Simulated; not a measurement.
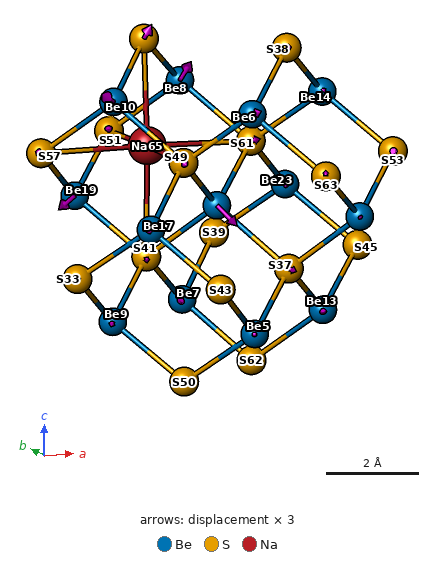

A relaxation of a defect cell of composition Be32S32Na (cell charge +1). The starting structure is drawn; purple arrows show the displacements, magnified 3 times.

A ball-and-stick model of the atoms within 4.2 Å of the atom that moves most (axes of the cell of the calculation (origin shifted)), seen slightly off an axis.

Computed with DFT, PBEsol, PAW, plane waves. Settings: plane-wave cutoff 420 eV; k-point mesh 1 × 1 × 1; mesh shifted by (0.25, 0.25, 0.25); no spin polarisation; atoms relaxed in a fixed cell; force threshold 0.03 eV/Å; at most 80 steps.

### Atoms of which element are displaced furthest, and by how much?

Beryllium: up to 0.23 Å, against 0.14 Å for sulfur.

### What happened in the run?

After 4 geometry steps the energy has fallen by 1.676 eV per cell of the calculation. The largest force component goes from 2 to 0.006 eV/Å. The largest move is that of a Be atom, 0.23 Å roughly along [1 −1 −1]. Largest moves by element: Be 0.23 Å, S 0.14 Å, Na 0.02 Å. The cell doesn't change. Some distances before and after: Be–Na 2.073 → 2.296 Å, Be–Na 2.114 → 2.295 Å, Be–S 2.151 → 1.993 Å, Be–S 2.067 → 2.216 Å. Bond angles that change, for instance: Be–S–Be 108.2° → 116.5°, Be–S–Be 109.2° → 116.5°, S–Be–S 107.3° → 113.1°. The run took 2.9 s on 1 × NVIDIA GB200 with 8 threads of Arm Neoverse-V2, peak memory 1.7 GiB.

Limits of the set-up: the cell is charged, on a uniform background, and energies carry no finite-size correction.
